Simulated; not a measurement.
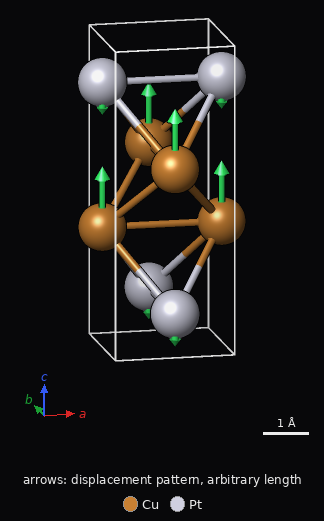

One vibrational mode of solid CuPt (a generated structure) at the zone centre. Displacements are drawn as green arrows; their common scale and sign are arbitrary. A ball-and-stick model of the cell of the calculation, seen slightly off an axis.

Level of theory: DFT PBE, scalar-relativistic, plane waves, PAW. Settings: plane-wave cutoff 420 eV; k-point mesh 16 × 16 × 8; occupations fermi dirac; smearing width 0.15 eV; no spin polarisation.

The frequencies depend somewhat on the k-mesh and the smearing.

> Describe the mode and give its frequency.

This is the A₂u mode at 170 cm⁻¹, optical level 4 of 6, counted from below, infrared-active by symmetry. The Cu sublattice moves against the Pt sublattice, along c; the kinetic energy is shared as Cu 75 %, Pt 25 %. The crystal is a metal, so free carriers screen the infrared response.

The PBE phonon run behind this took 21 min (wall time) on one thread of Arm Neoverse V1, with a peak memory of 2.2 GiB. The host was shared, so the time is rough. The program was a development build.
